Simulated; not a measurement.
**WSi: single-point calculation (part 2 of 2)**

Continued. System: WSi (F-43m, 2 atoms in the cell). Method: DFT r2SCAN, scalar-relativistic, plane waves, PAW, spin-polarised; cutoff 500 eV, 14×14×14 k-mesh, Gaussian smearing of 0.1 eV, collinear spins. The structure was built on a prototype by a generator; it need not be a known phase. It belongs to a series of runs on one base structure; here: large parallel starting moments.

Geometry of the input (Å; fractional positions):
```
0.0000  2.7632  2.7632
2.7632  0.0000  2.7632
2.7632  2.7632  0.0000
W  0.0000  0.0000  0.0000
Si 0.2500  0.2500  0.2500
```

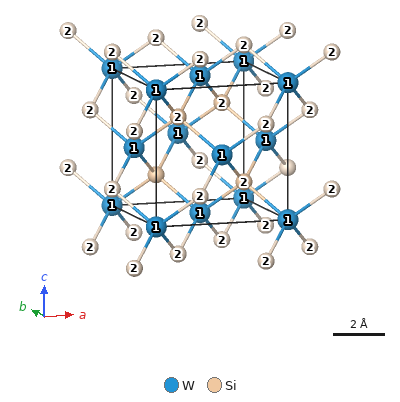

Figure 1. The input geometry (ball-and-stick view of the cell 4 times as large as that of the calculation, set on its symmetry axes, seen slightly off an axis; neighbours outside the cell are drawn fainter; atoms are numbered from 1 in the order of the input). An atom can appear more than once, as a periodic image.

### What the program printed, continued
```
SCF iter   1: F=-11032.887443 eV  HF=-11032.692984 eV  |F-HF|=1.94e-1  |Δ(HF+E_count)|=         —  Δρ=6.07e-2 (↑6.07e-2 ↓5.26e-2)  dr2=1.02e0  dr2_τ=1.24e-1  dr2_m=1.03e0  M=1.348 μB ∫|m|=1.447 μB  β_m=0.30  ethr=3.10e-3  ⟨swp⟩=6.0  Hψ=20214  notcnv=0
preconditioner: auto → Kerker (q_TF=auto, 2.367 Å⁻¹)  [metal: Δε(μ)=0.009 eV  Ē_g=8.565 eV  σ=0.100 eV  W_gap=0.05  n_scr=14 (ndim 8)  ℏωp=18.1 eV  f_vac=0.000  D(μ)=2.46/eV (n_scr^D=26)]
spin=Collinear: Kerker preconditioning applied to the charge; magnetization (m = ρ↑ − ρ↓) channel mixes plain (no charge-response kernel on spin).
SCF iter   2: F=-11033.098644 eV  HF=-11032.938018 eV  |F-HF|=1.61e-1  |Δ(HF+E_count)|=   2.45e-1  Δρ=4.30e-2 (↑4.30e-2 ↓4.00e-2)  dr2=5.33e-1  dr2_τ=1.72e-2  dr2_m=5.42e-1  M=1.285 μB ∫|m|=1.389 μB  β_m=0.30  ethr=3.10e-3  ⟨swp⟩=2.0  Hψ=6448  notcnv=0  defer=260  κ⁻¹=1.0e0(r=1)
SCF iter   3: F=-11033.205674 eV  HF=-11033.080867 eV  |F-HF|=1.25e-1  |Δ(HF+E_count)|=   1.43e-1  Δρ=3.00e-2 (↑2.44e-2 ↓3.00e-2)  dr2=8.58e-2  dr2_τ=9.19e-3  dr2_m=2.73e-1  M=1.261 μB ∫|m|=1.368 μB  β_m=0.30  ethr=2.96e-3  ⟨swp⟩=2.3  Hψ=5662  notcnv=0  defer=260  κ⁻¹=3.4e-3(r=2)
SCF iter   4: F=-11033.238352 eV  HF=-11033.155435 eV  |F-HF|=8.29e-2  |Δ(HF+E_count)|=   7.46e-2  Δρ=2.12e-2 (↑2.12e-2 ↓2.02e-2)  dr2=4.79e-3  dr2_τ=5.69e-3  dr2_m=1.65e-1  M=1.168 μB ∫|m|=1.279 μB  β_m=0.30  ethr=4.77e-4  ⟨swp⟩=2.8  Hψ=7336  notcnv=0  defer=260  κ⁻¹=1.2e-3(r=3)
SCF iter   5: F=-11033.244741 eV  HF=-11033.197832 eV  |F-HF|=4.69e-2  |Δ(HF+E_count)|=   4.24e-2  Δρ=1.53e-2 (↑1.53e-2 ↓1.53e-2)  dr2=2.06e-3  dr2_τ=2.19e-3  dr2_m=9.01e-2  M=1.138 μB ∫|m|=1.251 μB  β_m=0.30  ethr=2.66e-5  ⟨swp⟩=2.4  Hψ=5641  notcnv=0  defer=260  κ⁻¹=1.0e-4(r=4)
SCF iter   6: F=-11033.248883 eV  HF=-11033.222826 eV  |F-HF|=2.61e-2  |Δ(HF+E_count)|=   2.50e-2  Δρ=1.16e-2 (↑1.13e-2 ↓1.16e-2)  dr2=1.36e-4  dr2_τ=1.26e-3  dr2_m=5.06e-2  M=1.107 μB ∫|m|=1.220 μB  β_m=0.30  ethr=1.14e-5  ⟨swp⟩=2.0  Hψ=5508  notcnv=0  defer=260  κ⁻¹=5.1e-6(r=5)
SCF iter   7: F=-11033.251307 eV  HF=-11033.236179 eV  |F-HF|=1.51e-2  |Δ(HF+E_count)|=   1.34e-2  Δρ=8.74e-3 (↑8.74e-3 ↓8.57e-3)  dr2=5.42e-5  dr2_τ=6.93e-4  dr2_m=2.90e-2  M=1.081 μB ∫|m|=1.194 μB  β_m=1.20  ethr=7.55e-7  ⟨swp⟩=2.3  Hψ=5859  notcnv=0  defer=260
Mixer restart at iter 7: flushing history
spin-set hold released at iteration 7 (site moments contracting): the magnetisation degrees of freedom join the quasi-Newton model from the next iteration; the mixer history was flushed
SCF iter   8: F=-11033.255604 eV  HF=-11033.252916 eV  |F-HF|=2.69e-3  |Δ(HF+E_count)|=   1.67e-2  Δρ=1.39e-3 (↑1.39e-3 ↓1.02e-3)  dr2=3.08e-4  dr2_τ=3.36e-4  dr2_m=5.22e-4  M=0.994 μB ∫|m|=1.103 μB  β_m=1.20  ethr=3.01e-7  ⟨swp⟩=3.0  Hψ=6692  notcnv=0  defer=260  κ⁻¹=1.0e0(r=1)
SCF iter   9: F=-11033.256965 eV  HF=-11033.255380 eV  |F-HF|=1.58e-3  |Δ(HF+E_count)|=   2.46e-3  Δρ=1.16e-3 (↑1.16e-3 ↓6.72e-4)  dr2=2.87e-4  dr2_τ=4.89e-5  dr2_m=3.03e-4  M=0.952 μB ∫|m|=1.051 μB  β_m=1.20  ethr=3.01e-7  ⟨swp⟩=3.0  Hψ=5798  notcnv=0  defer=260  κ⁻¹=9.8e-3(r=2)
SCF iter  10: F=-11033.258232 eV  HF=-11033.257202 eV  |F-HF|=1.03e-3  |Δ(HF+E_count)|=   1.82e-3  Δρ=9.20e-4 (↑9.20e-4 ↓4.44e-4)  dr2=2.76e-4  dr2_τ=2.43e-5  dr2_m=1.58e-4  M=0.892 μB ∫|m|=0.981 μB  β_m=1.20  ethr=3.01e-7  ⟨swp⟩=3.1  Hψ=5732  notcnv=0  defer=260  κ⁻¹=8.2e-4(r=3)
SCF iter  11: F=-11033.259599 eV  HF=-11033.259077 eV  |F-HF|=5.22e-4  |Δ(HF+E_count)|=   1.87e-3  Δρ=8.25e-4 (↑8.25e-4 ↓4.07e-4)  dr2=2.48e-4  dr2_τ=1.82e-5  dr2_m=1.25e-4  M=0.809 μB ∫|m|=0.890 μB  β_m=1.20  ethr=3.01e-7  ⟨swp⟩=3.1  Hψ=5877  notcnv=0  defer=260  κ⁻¹=1.5e-4(r=4)
SCF iter  12: F=-11033.261315 eV  HF=-11033.260998 eV  |F-HF|=3.16e-4  |Δ(HF+E_count)|=   1.92e-3  Δρ=8.20e-4 (↑8.20e-4 ↓4.90e-4)  dr2=2.12e-4  dr2_τ=2.20e-5  dr2_m=1.46e-4  M=0.700 μB ∫|m|=0.773 μB  β_m=1.20  ethr=3.01e-7  ⟨swp⟩=3.1  Hψ=6073  notcnv=0  defer=260  κ⁻¹=3.7e-5(r=5)
SCF iter  13: F=-11033.263458 eV  HF=-11033.263114 eV  |F-HF|=3.44e-4  |Δ(HF+E_count)|=   2.12e-3  Δρ=8.00e-4 (↑8.00e-4 ↓5.13e-4)  dr2=1.76e-4  dr2_τ=2.28e-5  dr2_m=1.52e-4  M=0.570 μB ∫|m|=0.636 μB  β_m=1.20  ethr=3.01e-7  ⟨swp⟩=3.7  Hψ=6877  notcnv=0  defer=258  κ⁻¹=2.9e-5(r=6)
SCF iter  14: F=-11033.269875 eV  HF=-11033.270638 eV  |F-HF|=7.63e-4  |Δ(HF+E_count)|=   7.52e-3  Δρ=1.04e-3 (↑1.04e-3 ↓9.20e-4)  dr2=1.90e-3  dr2_τ=5.26e-5  dr2_m=8.36e-5  M=-0.069 μB ∫|m|=0.076 μB  β_m=1.20  ethr=3.01e-7  ⟨swp⟩=4.9  Hψ=9792  notcnv=0  defer=254  κ⁻¹=2.8e-5(r=7)
SCF iter  15: F=-11033.266782 eV  HF=-11033.265944 eV  |F-HF|=8.38e-4  |Δ(HF+E_count)|=   4.69e-3  Δρ=9.81e-4 (↑9.81e-4 ↓5.04e-4)  dr2=3.70e-4  dr2_τ=2.99e-5  dr2_m=1.87e-4  M=0.370 μB ∫|m|=0.418 μB  β_m=1.20  ethr=3.01e-7  ⟨swp⟩=4.1  Hψ=10174  notcnv=0  defer=265  κ⁻¹=1.8e-5(r=8)
SCF iter  16: F=-11033.269201 eV  HF=-11033.268450 eV  |F-HF|=7.51e-4  |Δ(HF+E_count)|=   2.51e-3  Δρ=7.16e-4 (↑7.16e-4 ↓3.93e-4)  dr2=1.88e-4  dr2_τ=1.63e-5  dr2_m=1.05e-4  M=0.238 μB ∫|m|=0.273 μB  β_m=1.20  ethr=3.01e-7  ⟨swp⟩=3.9  Hψ=7149  notcnv=0  defer=265  κ⁻¹=7.7e-5(r=8)
SCF iter  17: F=-11033.270318 eV  HF=-11033.269899 eV  |F-HF|=4.19e-4  |Δ(HF+E_count)|=   1.45e-3  Δρ=3.97e-4 (↑3.97e-4 ↓1.99e-4)  dr2=9.99e-5  dr2_τ=4.43e-6  dr2_m=2.44e-5  M=0.153 μB ∫|m|=0.175 μB  β_m=1.20  ethr=3.01e-7  ⟨swp⟩=3.0  Hψ=5901  notcnv=0  defer=265  κ⁻¹=8.3e-5(r=8)
SCF iter  18: F=-11033.270888 eV  HF=-11033.270762 eV  |F-HF|=1.27e-4  |Δ(HF+E_count)|=   8.63e-4  Δρ=9.40e-5 (↑4.62e-5 ↓9.40e-5)  dr2=3.40e-6  dr2_τ=2.42e-7  dr2_m=1.57e-6  M=0.067 μB ∫|m|=0.077 μB  β_m=1.20  ethr=3.01e-7  ⟨swp⟩=3.1  Hψ=6044  notcnv=0  defer=265  κ⁻¹=5.4e-5(r=8)
SCF iter  19: F=-11033.270954 eV  HF=-11033.270937 eV  |F-HF|=1.70e-5  |Δ(HF+E_count)|=   1.75e-4  Δρ=1.01e-4 (↑3.69e-5 ↓1.01e-4)  dr2=1.20e-5  dr2_τ=3.00e-7  dr2_m=7.04e-7  M=0.038 μB ∫|m|=0.044 μB  β_m=1.20  ethr=1.89e-8  ⟨swp⟩=4.0  Hψ=7169  notcnv=0  defer=264  κ⁻¹=1.5e-5(r=8)
SCF iter  20: F=-11033.270907 eV  HF=-11033.270855 eV  |F-HF|=5.18e-5  |Δ(HF+E_count)|=   8.19e-5  Δρ=1.00e-4 (↑6.42e-5 ↓1.00e-4)  dr2=1.99e-6  dr2_τ=3.66e-7  dr2_m=2.45e-6  M=0.062 μB ∫|m|=0.071 μB  β_m=1.20  ethr=1.89e-8  ⟨swp⟩=3.1  Hψ=5955  notcnv=0  defer=263  κ⁻¹=1.1e-6(r=8)
SCF iter  21: F=-11033.270875 eV  HF=-11033.270819 eV  |F-HF|=5.64e-5  |Δ(HF+E_count)|=   3.61e-5  Δρ=1.10e-4 (↑9.73e-5 ↓1.10e-4)  dr2=5.13e-7  dr2_τ=5.36e-7  dr2_m=4.03e-6  M=0.072 μB ∫|m|=0.083 μB  β_m=1.20  ethr=1.10e-8  ⟨swp⟩=3.2  Hψ=5765  notcnv=0  defer=259  κ⁻¹=5.2e-7(r=8)
SCF iter  22: F=-11033.270914 eV  HF=-11033.270873 eV  |F-HF|=4.14e-5  |Δ(HF+E_count)|=   5.38e-5  Δρ=1.18e-4 (↑1.18e-4 ↓6.49e-5)  dr2=5.85e-6  dr2_τ=4.32e-7  dr2_m=2.71e-6  M=0.058 μB ∫|m|=0.067 μB  β_m=1.20  ethr=2.85e-9  ⟨swp⟩=3.3  Hψ=6888  notcnv=0  defer=259  κ⁻¹=7.0e-7(r=8)
SCF iter  23: F=-11033.270976 eV  HF=-11033.270970 eV  |F-HF|=6.40e-6  |Δ(HF+E_count)|=   9.69e-5  Δρ=5.84e-5 (↑5.84e-5 ↓3.09e-5)  dr2=2.14e-6  dr2_τ=1.03e-7  dr2_m=5.33e-7  M=0.026 μB ∫|m|=0.030 μB  β_m=1.20  ethr=2.85e-9  ⟨swp⟩=4.0  Hψ=7725  notcnv=0  defer=259  κ⁻¹=5.8e-6(r=8)
SCF iter  24: F=-11033.270982 eV  HF=-11033.270980 eV  |F-HF|=2.24e-6  |Δ(HF+E_count)|=   1.03e-5  Δρ=4.02e-5 (↑4.02e-5 ↓2.41e-5)  dr2=5.06e-7  dr2_τ=5.51e-8  dr2_m=3.47e-7  M=0.021 μB ∫|m|=0.024 μB  β_m=1.20  ethr=2.85e-9  ⟨swp⟩=3.2  Hψ=5701  notcnv=0  defer=257  κ⁻¹=5.9e-6(r=8)
SCF iter  25: F=-11033.270990 eV  HF=-11033.270990 eV  |F-HF|=5.89e-8  |Δ(HF+E_count)|=   1.03e-5  Δρ=1.52e-5 (↑8.94e-6 ↓1.52e-5)  dr2=7.11e-8  dr2_τ=8.75e-9  dr2_m=5.06e-8  M=0.007 μB ∫|m|=0.007 μB  β_m=0.39  ethr=5.56e-10  ⟨swp⟩=8.9  Hψ=19854  notcnv=0  κ⁻¹=4.7e-6(r=8)
iter 26 did not close the SCF: its close was put off for a magnetic moment that had not settled (scf_convergence_deferred on its scf_iter line)
SCF iter  26: F=-11033.270991 eV  HF=-11033.270991 eV  |F-HF|=5.36e-8  |Δ(HF+E_count)|=   9.54e-7  Δρ=2.08e-6 (↑1.57e-6 ↓2.08e-6)  dr2=1.87e-9  dr2_τ=7.39e-11  dr2_m=6.94e-10  M=-0.000 μB ∫|m|=0.000 μB  β_m=1.20  ethr=3.95e-10  ⟨swp⟩=8.0  Hψ=16631  notcnv=0  κ⁻¹=5.9e-6(r=8)
iter 27 did not close the SCF: its close was put off for a magnetic moment that had not settled (scf_convergence_deferred on its scf_iter line)
SCF iter  27: F=-11033.270991 eV  HF=-11033.270991 eV  |F-HF|=2.72e-8  |Δ(HF+E_count)|=   6.66e-9  Δρ=1.76e-6 (↑1.11e-6 ↓1.76e-6)  dr2=1.12e-9  dr2_τ=7.53e-11  dr2_m=5.93e-10  M=-0.001 μB ∫|m|=0.001 μB  β_m=1.20  ethr=1.04e-11  ⟨swp⟩=1.2  Hψ=11313  notcnv=0  κ⁻¹=7.0e-6(r=8)
SCF iter  28: F=-11033.270991 eV  HF=-11033.270991 eV  |F-HF|=4.89e-9  |Δ(HF+E_count)|=   4.37e-8  Δρ=3.45e-7 (↑3.45e-7 ↓2.73e-7)  dr2=1.26e-10  dr2_τ=2.37e-12  dr2_m=1.62e-11  M=0.000 μB ∫|m|=0.000 μB  ethr=6.21e-12  ⟨swp⟩=1.1  Hψ=11990  notcnv=0
WARN: the starting moments were not kept: the SCF closed with an absolute magnetisation of 3.9e-4 μB, where they sum to 2.5 μB in size (1 site). That is at most 0.1 of that sum. Measured as dr2_m measures the in/out step, that magnetisation stands 3.3e-8 eV from none, at or under the dr2_threshold of 1.0e-7 eV: it is no larger than a step whose dr2_m would equal this threshold. The system may hold no moment; this SCF shows only that its start led to no more than that. To try another start: raise the starting moments (crystal.atoms[].spin, magnetization.per_species, magnetization.initial_magnetization, or on a non-collinear deck that types none of these the spinor_matrix: blocks that start its atoms; where the total moment is fixed, keep their sum and leave initial_magnetization as it is; typed ones take the place of any that the run laid by itself, positive ones on a crystal's lanthanoids without a Hubbard term where scf.initial_density.shell_occupations: [] is typed) or, if the notice of its spin-set hold's release reads "site moments contracting" or "site moments show no strong build", lengthen the hold (scf.mixing.spin_hold: { on: { confirm: 4 } }). Each may lead to a state that holds a moment. A second SCF, from the converged charge density, with the starting moments and any scf.initial_density.shell_occupations laid on it anew, would have followed, and was not run: the deck does not ask for one (magnetization.retry_lost_moments is false, the default). To let it run, set magnetization.retry_lost_moments: true and run the deck again, where that key's refused combinations let it; where memory then withholds it, that run's warning says so.
SCF 1 converged in 28 iterations: F = -11033.270991 eV  dr2 = 1.26e-10
  greatest PAW one-centre occupation: 0.999 electrons in one spin orbital (limit 2), on the W atom at site 0 (counted from 0), in its partial waves of l = 0
```

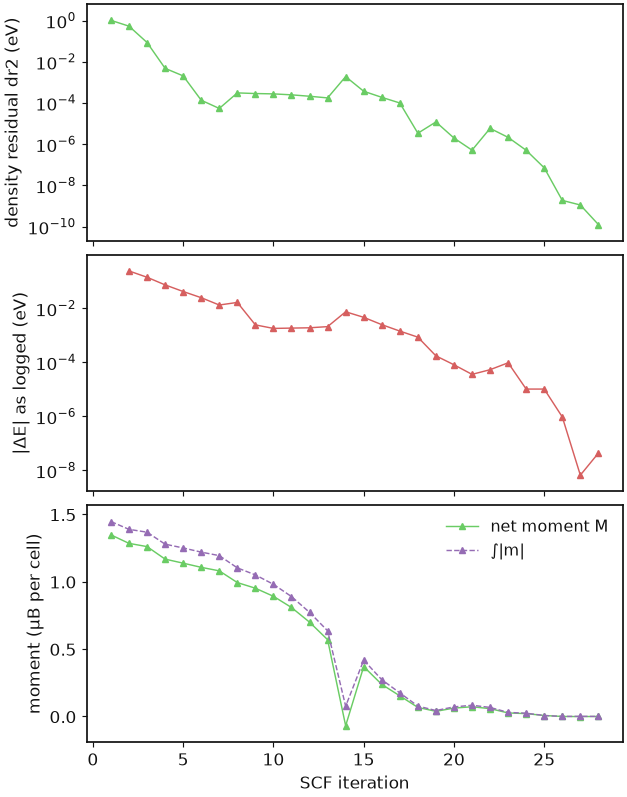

Figure 2. Convergence of the self-consistent field: density residual dr2, size of the energy change and magnetic moment against the SCF iteration. The residual falls unevenly and jumps up by a factor of two or more 4 times on the way down. The net moment goes from 1.3 to 0.0 μB per cell, and ∫|m| falls to zero.

```
this state was not tested for a lower state beside it, because the mixer in use, unlike msr1, does not test its closes by its own steps (another_mixer; see scf.mixing.algorithm and scf.lower_state_search)
SCF converged after 28 iterations
Magnetization: 0.0003 μB (9.0002 up, 8.9998 down)
Absolute magnetization: 0.0004 μB (∫|ρ↑−ρ↓|, with the PAW one-centre terms)
Spin contamination: 0.0000 ħ² per cell (⟨S²⟩ above its minimum at these occupations)
Per-site moments (μB) at R_I (Å): [(0.00024162830471166277, 0.9871063051289913), (-1.3810943117513605e-5, 0.9871063051289913)]
Free energy (F): -11033.270991 eV
Harris-Foulkes:  -11033.270991 eV  (|F-HF|=4.89e-9)
Internal energy: -11033.261661 eV  (E = F + TS)
E sigma→0 (E₀):  -11033.266326 eV
Entropy (-TS):   -0.009330 eV (-4.665 meV/atom)
Fermi energy:    10.286666 eV
--- Per-component energies (eV) ---
  E_band       = -236.957417
  E_kinetic    = 489.605854
  E_local      = -1186.268679  (includes V_loc(G=0)·N_el)
  E_nonlocal   = 30.947295
  E_hartree    = 428.128489
  E_xc         = -298.156095
  E_vxc        = -306.158423  (∫ρ·V_xc dr)
  E_paw        = -9113.516154  (= ΣΔE_a)
  E_vpaw       = -136.634406  (= ΣTr[D̂ρ^β])
  E_aug_tail   = -0.000038  (compensation charges beyond the density's cutoff)
  E_vtau       = 15.293815  (kinetic-family band-sum trace: ∫τ·v_τ [+ j·A + Jᵃ·Aᵃ] dr)
  E_ewald      = -1383.337952
  E_core_change = -0.664382  (= ΣΔE_core)
  E_smearing   = -0.009330  (= −TS)
  E_closure    = 0.000000  (closes the sum)
  Σ components = -11033.270991   (vs F -11033.270991, Δ=0.00e0)
--- Forces (eV/Å), atoms counted from 1 ---
  atom   1  W      0.00000000    -0.00000000     0.00000000
  atom   2  Si     0.00000000     0.00000000    -0.00000000
  max |Σ_I F_I| component: 4.44e-16 eV/Å
--- Stress (GPa, compression-positive) ---
        1.883825      -0.000000      -0.000000
        0.000000       1.883825      -0.000000
       -0.000000      -0.000000       1.883825
  P = ⅓ Tr σ = 1.8838 GPa (18.838 kbar)
--- Band table (eV; the first three rows and the last of 208) ---
  k-point 0 ↑: bands = ["-65.4145", "-29.0557", "-29.0557", "-29.0557", "0.1656", "7.2659", "7.2659", "7.2659", "10.2461", "10.2461", "16.4457", "17.8293", "17.8293", "17.8293", "20.0411"]
  k-point 1 ↑: bands = ["-65.4145", "-29.0582", "-29.0561", "-29.0561", "0.2425", "7.2009", "7.3014", "7.3014", "10.2216", "10.2216", "16.5505", "17.4044", "17.8556", "17.8556", "19.8603"]
  k-point 2 ↑: bands = ["-65.4143", "-29.0649", "-29.0572", "-29.0572", "0.4662", "7.0304", "7.3970", "7.3970", "10.1729", "10.1729", "15.9895", "17.2319", "17.7938", "17.7938", "19.4932"]
  k-point 103 ↓: bands = ["-65.4128", "-29.0939", "-29.0837", "-29.0742", "2.9771", "6.5415", "7.3729", "8.7348", "9.5827", "10.3129", "11.2384", "12.6533", "14.3400", "19.9087", "20.5549"]
--- Löwdin populations: 2 sites ---
  site symbol       q [e]    m [muB]
     0      W     13.5782     0.0004
     1     Si      4.3033    -0.0001
  spilling = 0.006580 (of n_electrons = 18.000000)
```

### File populations.tsv
```
# site	symbol	l	j	q_up	q_dn
# orbitals = lowdin
# n_electrons = 18.000000
# spilling = 0.006580
0	W	0_5S	-	0.971793	0.971793
0	W	0_6S	-	0.321260	0.321247
0	W	1_5P	-	2.980878	2.980879
0	W	2_5D	-	2.515390	2.514997
1	Si	0_3S	-	0.662916	0.662926
1	Si	1_3P	-	1.488709	1.488768
```

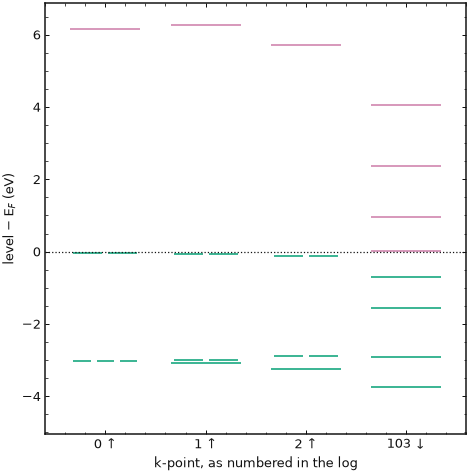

Figure 3. Kohn–Sham levels near the Fermi level (dotted) at the few k-points that the log prints; levels within 0.02 eV of each other stand side by side. The system is metallic on the full mesh.

### Key numbers

```json
{"quantity": "outcome", "value": "converged"}
{"quantity": "space group (tolerance 0.01 Å)", "value": "F-43m (216)"}
{"quantity": "electrons treated", "value": "18"}
{"quantity": "free energy", "value": "−11033.2710 eV"}
{"quantity": "Fermi energy", "value": "10.287 eV"}
{"quantity": "gap on the k-point mesh", "value": "none (metallic)"}
{"quantity": "net moment of the cell", "value": "0.00 μB"}
{"quantity": "integrated absolute moment", "value": "0.00 μB"}
{"quantity": "pressure", "value": "1.88 GPa"}
{"quantity": "largest force (length of the vector)", "value": "under 0.001 eV/Å"}
{"quantity": "hardware", "value": "1 thread of Intel Xeon @ 2.50GHz (Skylake/Cascade Lake), 189 GiB of memory available, shared host"}
{"quantity": "wall time", "value": "2.8 min"}
{"quantity": "peak memory", "value": "0.6 GiB"}
```

### Remarks

The electronic state found may not be the lowest one. Warnings of the run: starting moments were lost or changed; no lower state was ruled out. Spin–orbit coupling is left out, which matters for W.
